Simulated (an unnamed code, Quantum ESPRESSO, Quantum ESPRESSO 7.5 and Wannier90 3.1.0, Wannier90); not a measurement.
# straight chain of alternating Cu and I, spacing 2.42 Å: Wannier functions and conductance

Wanted: localised orbitals and the quantum conductance of this wire: straight chain of alternating Cu and I, spacing 2.42 Å.

Method: plane-wave DFT, PBEsol, GBRV ultrasoft pseudopotentials (cross-check by the unnamed code with PAW datasets), in Quantum ESPRESSO 7.5 and Wannier90 3.1.0.

## 1. Set-up

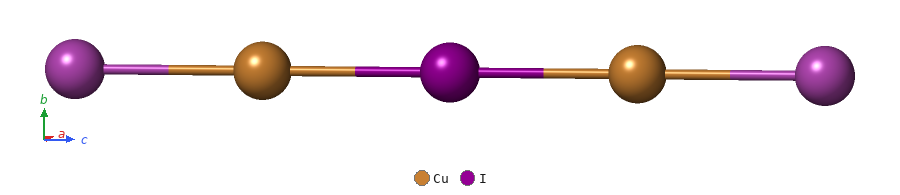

Start, viewed from the side, with the c axis across the page; copper orange, iodine purple. Some periodic images of atoms are drawn too.

The cell holds 2 atoms: 1 Cu and 1 I. Cell: a = 8.000 Å, b = 8.000 Å, c = 4.843 Å, α = 90.0°, β = 90.0°, γ = 90.0°. Vacuum lies along a and b. The structure's axis is c.

## 2. SCF with pw.x

The input, scf.in:

```
&control
  prefix = 'scf'
  outdir = './out'
  pseudo_dir = './pseudo'
  calculation = 'scf'
  tprnfor = .true.
/
&system
  ibrav = 0
  nat = 2
  ntyp = 2
  ecutwfc = 34
  ecutrho = 170
  occupations = 'smearing'
  smearing = 'mv'
  degauss = 0.005
/
&electrons
  conv_thr = 1e-07
  mixing_beta = 0.4
  electron_maxstep = 120
  mixing_mode = 'local-TF'
/
ATOMIC_SPECIES
  Cu  63.5460  cu_pbesol_v1.2.uspp.F.UPF
  I   126.9045  i_pbesol_v1.uspp.F.UPF
CELL_PARAMETERS angstrom
  8.00000000000000 0.00000000000000 0.00000000000000
  0.00000000000000 8.00000000000000 0.00000000000000
  0.00000000000000 0.00000000000000 4.84320000000000
ATOMIC_POSITIONS crystal
  Cu  0.000000000000 0.000000000000 0.000000000000
  I   0.000000000000 0.000000000000 0.500000000000
K_POINTS automatic
  1 1 16 0 0 0
```

Command:

```console
> OMP_NUM_THREADS=1 mpirun -n 2 pw.x -nk 1 -in scf.in > scf.out
```

Log:

```text
Program PWSCF v.7.5 starts
[citation notice left out]

     Parallel version (MPI & OpenMP), running on       2 processor cores
     Number of MPI processes:                 2
     Threads/MPI process:                     1

     MPI processes distributed on     1 nodes
[...]
Current dimensions of program PWSCF are:
     Max number of different atomic species (ntypx) = 10
     Max number of k-points (npk) =  40000
     Max angular momentum in pseudopotentials (lmaxx) =  4
     Message from routine setup:
     using ibrav=0 with symmetry is DISCOURAGED, use correct ibrav instead

     R & G space division:  proc/nbgrp/npool/nimage =       2
     Subspace diagonalization in iterative solution of the eigenvalue problem:
     a serial algorithm will be used

     Parallelization info
     --------------------
     sticks:   dense  smooth     PW     G-vecs:    dense   smooth      PW
     Min        1546    1234    340                39160    27994    4132
     Max        1547    1235    341                39161    27995    4133
     Sum        3093    2469    681                78321    55989    8265

     Using Slab Decomposition

     bravais-lattice index     =            0
     lattice parameter (alat)  =      15.1178  a.u.
     unit-cell volume          =    2091.7462 (a.u.)^3
     number of atoms/cell      =            2
     number of atomic types    =            2
     number of electrons       =        26.00
     number of Kohn-Sham states=           17
     kinetic-energy cutoff     =      34.0000  Ry
     charge density cutoff     =     170.0000  Ry
     scf convergence threshold =      1.0E-07
     mixing beta               =       0.4000
     number of iterations used =            8  local-TF  mixing
     Exchange-correlation= SLA  PW   PSX  PSC
                           (   1   4  10   8   0   0   0)

     celldm(1)=  15.117809  celldm(2)=   0.000000  celldm(3)=   0.000000
     celldm(4)=   0.000000  celldm(5)=   0.000000  celldm(6)=   0.000000

     crystal axes: (cart. coord. in units of alat)
               a(1) = (   1.000000   0.000000   0.000000 )
               a(2) = (   0.000000   1.000000   0.000000 )
               a(3) = (   0.000000   0.000000   0.605400 )

     reciprocal axes: (cart. coord. in units 2 pi/alat)
               b(1) = (  1.000000  0.000000  0.000000 )
               b(2) = (  0.000000  1.000000  0.000000 )
               b(3) = (  0.000000  0.000000  1.651800 )

     PseudoPot. # 1 for Cu read from file:
     ./pseudo/cu_pbesol_v1.2.uspp.F.UPF
     Pseudo is Ultrasoft + core correction, Zval = 19.0
     Generated by new atomic code, or converted to UPF format
     Using radial grid of  867 points,  6 beta functions with:
                l(1) =   0
                l(2) =   0
                l(3) =   1
                l(4) =   1
                l(5) =   2
                l(6) =   2
     Q(r) pseudized with  8 coefficients,  rinner =    1.150   1.150   1.150
                                                       1.150   1.150

     PseudoPot. # 2 for I  read from file:
     ./pseudo/i_pbesol_v1.uspp.F.UPF
     Pseudo is Ultrasoft + core correction, Zval =  7.0
     Generated by new atomic code, or converted to UPF format
     Using radial grid of  893 points,  6 beta functions with:
                l(1) =   0
                l(2) =   0
                l(3) =   1
                l(4) =   1
                l(5) =   2
                l(6) =   2
     Q(r) pseudized with  8 coefficients,  rinner =    1.500   1.500   1.500
                                                       1.500   1.500

     atomic species   valence    mass     pseudopotential
     Cu               19.00    63.54600     Cu( 1.00)
     I                 7.00   126.90450     I ( 1.00)

     16 Sym. Ops., with inversion, found

   Cartesian axes

     site n.     atom                  positions (alat units)
         1        Cu     tau(   1) = (   0.0000000   0.0000000   0.0000000  )
         2        I      tau(   2) = (   0.0000000   0.0000000   0.3027000  )

     number of k points=     9  Marzari-Vanderbilt smearing, width (Ry)=  0.0050
                       cart. coord. in units 2pi/alat
        k(    1) = (   0.0000000   0.0000000   0.0000000), wk =   0.1250000
        k(    2) = (   0.0000000   0.0000000   0.1032375), wk =   0.2500000
        k(    3) = (   0.0000000   0.0000000   0.2064751), wk =   0.2500000
        k(    4) = (   0.0000000   0.0000000   0.3097126), wk =   0.2500000
        k(    5) = (   0.0000000   0.0000000   0.4129501), wk =   0.2500000
        k(    6) = (   0.0000000   0.0000000   0.5161876), wk =   0.2500000
        k(    7) = (   0.0000000   0.0000000   0.6194252), wk =   0.2500000
        k(    8) = (   0.0000000   0.0000000   0.7226627), wk =   0.2500000
        k(    9) = (   0.0000000   0.0000000  -0.8259002), wk =   0.1250000

     Dense  grid:    78321 G-vectors     FFT dimensions: (  64,  64,  40)

     Smooth grid:    55989 G-vectors     FFT dimensions: (  60,  60,  36)

     Estimated max dynamical RAM per process >     148.16 MB

     Estimated total dynamical RAM >     296.32 MB

     Check: negative core charge=   -0.000002

     Initial potential from superposition of free atoms

     starting charge      24.9999, renormalised to      26.0000

     negative rho (up, down):  1.946E-03 0.000E+00
     Starting wfcs are   17 randomized atomic wfcs

     total cpu time spent up to now is        0.9 secs

     per-process dynamical memory:    36.7 Mb

     Self-consistent Calculation

     iteration #  1     ecut=    34.00 Ry     beta= 0.40
     Davidson diagonalization with overlap
     ethr =  1.00E-02,  avg # of iterations =  6.0

     negative rho (up, down):  7.276E-03 0.000E+00

     total cpu time spent up to now is        2.7 secs

     total energy              =    -468.34888392 Ry
     estimated scf accuracy    <       1.44296074 Ry

     iteration #  2     ecut=    34.00 Ry     beta= 0.40
[...]
negative rho (up, down):  8.043E-03 0.000E+00

[...]
total energy              =    -468.54266586 Ry
     estimated scf accuracy    <       0.02512655 Ry

     iteration #  3     ecut=    34.00 Ry     beta= 0.40
[...]
negative rho (up, down):  4.876E-03 0.000E+00

[...]
total energy              =    -468.55565446 Ry
     estimated scf accuracy    <       0.02307492 Ry

     iteration #  4     ecut=    34.00 Ry     beta= 0.40
[...]
negative rho (up, down):  2.271E-03 0.000E+00

[...]
total energy              =    -468.56033624 Ry
     estimated scf accuracy    <       0.00403330 Ry

     iteration #  5     ecut=    34.00 Ry     beta= 0.40
[...]
negative rho (up, down):  1.991E-03 0.000E+00

[...]
total energy              =    -468.55825968 Ry
     estimated scf accuracy    <       0.01125743 Ry

     iteration #  6     ecut=    34.00 Ry     beta= 0.40
[...]
negative rho (up, down):  3.731E-04 0.000E+00

[...]
total energy              =    -468.55936027 Ry
     estimated scf accuracy    <       0.00033744 Ry

     iteration #  7     ecut=    34.00 Ry     beta= 0.40
[...]
negative rho (up, down):  1.462E-04 0.000E+00

[...]
total energy              =    -468.55946144 Ry
     estimated scf accuracy    <       0.00000713 Ry

     iteration #  8     ecut=    34.00 Ry     beta= 0.40
[...]
negative rho (up, down):  4.331E-05 0.000E+00

[...]
total energy              =    -468.55946525 Ry
     estimated scf accuracy    <       0.00000947 Ry

     iteration #  9     ecut=    34.00 Ry     beta= 0.40
[...]
negative rho (up, down):  1.176E-05 0.000E+00

[...]
total energy              =    -468.55946606 Ry
     estimated scf accuracy    <       0.00000100 Ry

     iteration # 10     ecut=    34.00 Ry     beta= 0.40
[...]
negative rho (up, down):  1.230E-05 0.000E+00

[...]
total energy              =    -468.55946642 Ry
     estimated scf accuracy    <       0.00000039 Ry

     iteration # 11     ecut=    34.00 Ry     beta= 0.40
[...]
negative rho (up, down):  1.201E-05 0.000E+00

[...]
End of self-consistent calculation

          k = 0.0000 0.0000 0.0000 (  7029 PWs)   bands (ev):

  -114.1801 -71.9187 -71.6991 -71.6991 -15.9181  -6.5902  -5.3172  -5.3172
    -5.0091  -5.0091  -4.8970  -4.6328  -4.6312  -2.1258   1.1108   2.4682
     2.4683

          k = 0.0000 0.0000 0.1032 (  7037 PWs)   bands (ev):

  -114.1801 -71.9186 -71.6991 -71.6991 -15.9093  -6.7302  -5.4059  -5.4059
    -4.9042  -4.9042  -4.8439  -4.6325  -4.6312  -1.9750   1.1361   2.3888
     2.3888

          k = 0.0000 0.0000 0.2065 (  7037 PWs)   bands (ev):

  -114.1801 -71.9186 -71.6991 -71.6991 -15.8839  -7.0664  -5.5520  -5.5520
    -4.7435  -4.7093  -4.7093  -4.6314  -4.6304  -1.5504   1.2127   2.1613
     2.1613

          k = 0.0000 0.0000 0.3097 (  7009 PWs)   bands (ev):

  -114.1801 -71.9185 -71.6990 -71.6990 -15.8451  -7.4716  -5.6898  -5.6898
    -4.6584  -4.6295  -4.6290  -4.4935  -4.4935  -0.9194   1.3440   1.8316
     1.8316

          k = 0.0000 0.0000 0.4130 (  6989 PWs)   bands (ev):

  -114.1801 -71.9183 -71.6989 -71.6989 -15.7980  -7.8673  -5.8076  -5.8076
    -4.6286  -4.6272  -4.6004  -4.2769  -4.2769  -0.1609   1.4660   1.4660
     1.5392

          k = 0.0000 0.0000 0.5162 (  6973 PWs)   bands (ev):

  -114.1801 -71.9180 -71.6989 -71.6989 -15.7493  -8.2095  -5.9015  -5.9015
    -4.6279  -4.6262  -4.5629  -4.0754  -4.0754   0.6366   1.1212   1.1212
     1.8221

[...]
the Fermi energy is    -3.3051 ev

!    total energy              =    -468.55946647 Ry
     estimated scf accuracy    <       0.00000002 Ry
     smearing contrib. (-TS)   =       0.00000000 Ry
     internal energy E=F+TS    =    -468.55946647 Ry

     The total energy is F=E-TS. E is the sum of the following terms:
     one-electron contribution =    -652.88204450 Ry
     hartree contribution      =     326.57088259 Ry
     xc contribution           =     -86.24931244 Ry
     ewald contribution        =     -55.99899212 Ry

     convergence has been achieved in  11 iterations

     negative rho (up, down):  1.201E-05 0.000E+00

     Forces acting on atoms (cartesian axes, Ry/au):

     atom    1 type  1   force =     0.00000000    0.00000000    0.00000000
     atom    2 type  2   force =     0.00000000    0.00000000    0.00000000

     Total force =     0.000000     Total SCF correction =     0.000000

[...]
=------------------------------------------------------------------------------=
   JOB DONE.
=------------------------------------------------------------------------------=
```

Wall time 20 s (2 MPI ranks of Arm Neoverse V1, shared host); peak memory 0.35 GiB.

Read from the output:

```
free energy  : -6375.0763 eV
Fermi energy : -3.305 eV
```

The program's own clock; routines nest. Time by routine:

| routine | wall time (s) | calls |
| --- | --- | --- |
| PWSCF | 19.44 | 1 |
| electrons | 18.13 | 1 |
| c_bands | 8.63 | 11 |
| cegterg | 8.33 | 99 |
| h_psi | 6.85 | 456 |
| fftw | 6.67 | 11215 |
| vloc_psi | 6.19 | 456 |
| sum_band | 4.51 | 11 |
| newd | 3.08 | 12 |
| mix_rho | 1.85 | 11 |
| ffts | 1.07 | 1253 |
| init_run | 0.76 | 1 |
| calbec | 0.47 | 591 |
| forces | 0.37 | 1 |

The run needed 11 iterations to bring the estimated error under 1e-07 Ry.

## 3. Full uniform mesh without symmetry

Wannier90 needs the states on a whole uniform mesh, listed point by point, without symmetry.

nscf.in, as its differences from the input of step 2:

```diff
@@ -1,7 +1,6 @@
 &control
-  prefix = 'scf'
+  prefix = 'nscf'
   outdir = './out'
   pseudo_dir = './pseudo'
-  calculation = 'scf'
-  tprnfor = .true.
+  calculation = 'nscf'
 /
@@ -16,5 +15,8 @@
   degauss = 0.005
+  nosym = .true.
+  noinv = .true.
+  nbnd = 29
 /
 &electrons
-  conv_thr = 1e-07
+  conv_thr = 1e-09
   mixing_beta = 0.4
@@ -22,2 +24,3 @@
   mixing_mode = 'local-TF'
+  diago_full_acc = .true.
 /
@@ -33,3 +36,11 @@
   I   0.000000000000 0.000000000000 0.500000000000
-K_POINTS automatic
-  1 1 16 0 0 0
+K_POINTS crystal
+8
+  0.0000000000 0.0000000000 0.0000000000 0.125
+  0.0000000000 0.0000000000 0.1250000000 0.125
+  0.0000000000 0.0000000000 0.2500000000 0.125
+  0.0000000000 0.0000000000 0.3750000000 0.125
+  0.0000000000 0.0000000000 0.5000000000 0.125
+  0.0000000000 0.0000000000 0.6250000000 0.125
+  0.0000000000 0.0000000000 0.7500000000 0.125
+  0.0000000000 0.0000000000 0.8750000000 0.125
```

Command:

```console
> cp -r out/scf.save out/nscf.save
> cp out/scf.xml out/nscf.xml
> OMP_NUM_THREADS=1 mpirun -n 2 pw.x -nk 1 -in nscf.in > nscf.out
```

Log:

```text
[banner, memory and clock lines left out]
Program PWSCF v.7.5 starts
[citation notice left out]

[...]
bravais-lattice index     =            0
     lattice parameter (alat)  =      15.1178  a.u.
     unit-cell volume          =    2091.7462 (a.u.)^3
     number of atoms/cell      =            2
     number of atomic types    =            2
     number of electrons       =        26.00
     number of Kohn-Sham states=           29
     kinetic-energy cutoff     =      34.0000  Ry
     charge density cutoff     =     170.0000  Ry
     Exchange-correlation= SLA  PW   PSX  PSC
                           (   1   4  10   8   0   0   0)

[...]
PseudoPot. # 1 for Cu read from file:
     ./pseudo/cu_pbesol_v1.2.uspp.F.UPF
     Pseudo is Ultrasoft + core correction, Zval = 19.0
     Generated by new atomic code, or converted to UPF format
     Using radial grid of  867 points,  6 beta functions with:
                l(1) =   0
                l(2) =   0
                l(3) =   1
                l(4) =   1
                l(5) =   2
                l(6) =   2
     Q(r) pseudized with  8 coefficients,  rinner =    1.150   1.150   1.150
                                                       1.150   1.150

     PseudoPot. # 2 for I  read from file:
     ./pseudo/i_pbesol_v1.uspp.F.UPF
     Pseudo is Ultrasoft + core correction, Zval =  7.0
     Generated by new atomic code, or converted to UPF format
     Using radial grid of  893 points,  6 beta functions with:
                l(1) =   0
                l(2) =   0
                l(3) =   1
                l(4) =   1
                l(5) =   2
                l(6) =   2
     Q(r) pseudized with  8 coefficients,  rinner =    1.500   1.500   1.500
                                                       1.500   1.500

     atomic species   valence    mass     pseudopotential
     Cu               19.00    63.54600     Cu( 1.00)
     I                 7.00   126.90450     I ( 1.00)

     No symmetry found

[...]
number of k points=     8  Marzari-Vanderbilt smearing, width (Ry)=  0.0050
[...]
Dense  grid:    78321 G-vectors     FFT dimensions: (  64,  64,  40)

     Smooth grid:    55989 G-vectors     FFT dimensions: (  60,  60,  36)

     Check: negative core charge=   -0.000002

     The potential is recalculated from file :
     ./out/nscf.save/charge-density

     negative rho (up, down):  1.201E-05 0.000E+00
     Starting wfcs are   17 randomized atomic wfcs +   12 random wfcs

     Band Structure Calculation
     Davidson diagonalization with overlap

     ethr =  3.85E-12,  avg # of iterations = 70.6

     End of band structure calculation

          k = 0.0000 0.0000 0.0000 (  7029 PWs)   bands (ev):

  -114.1836 -71.9220 -71.7025 -71.7025 -15.9187  -6.5909  -5.3177  -5.3177
    -5.0118  -5.0118  -4.8998  -4.6357  -4.6340  -2.1266   1.1102   2.3729
     2.4677   2.4677   3.5454   4.2104   4.3540   4.3540   5.5449   5.5449
     6.6893   6.7538   6.7538   6.8795   7.0063

          k = 0.0000 0.0000 0.2065 (  7037 PWs)   bands (ev):

  -114.1836 -71.9220 -71.7025 -71.7025 -15.8845  -7.0673  -5.5532  -5.5532
    -4.7461  -4.7113  -4.7113  -4.6342  -4.6333  -1.5513   1.2120   2.1607
     2.1607   2.4671   3.6302   4.1737   4.1737   4.2765   5.7666   5.9913
     5.9913   6.5751   7.1773   7.1773   7.2831

[...]
the Fermi energy is    -2.5314 ev
     (compare with:    -3.3051 eV, computed in scf)

[...]
```

Elapsed: 22 s, on 2 MPI ranks; peak memory 0.16 GiB; 44 s of CPU time.

Numbers from this step:

- Fermi energy: -2.531 eV

The program's own clock; routines nest. Time by routine:

| routine | wall time (s) | calls |
| --- | --- | --- |
| PWSCF | 21.3 | 1 |
| electrons | 20.64 | 1 |
| c_bands | 20.64 | 1 |
| cegterg | 20.22 | 31 |
| h_psi | 14 | 604 |
| vloc_psi | 12.76 | 604 |
| fftw | 11.75 | 19964 |
| h_psi:calbec | 0.61 | 604 |
| calbec | 0.61 | 604 |
| add_vuspsi | 0.59 | 604 |
| s_psi | 0.58 | 604 |
| cdiaghg | 0.54 | 573 |
| init_run | 0.48 | 1 |
| newd | 0.27 | 1 |

(Continued in part 2 of 5.)

[Logs are printed without paths, hosts, clocks, repeated set-up lines and the standing remarks that a program may print on its own settings, such as how far it seeks lower states.]

[Hosts, paths, dates, database ids (printed as entryN), source tags and the programs' standing remarks are cut or masked in the printed files.]

[Maps of the electrostatic potential energy from the unnamed code leave out the sawtooth potential of an applied field or a dipole correction, so their vacuum need not be flat; planar profiles and work functions include it.]
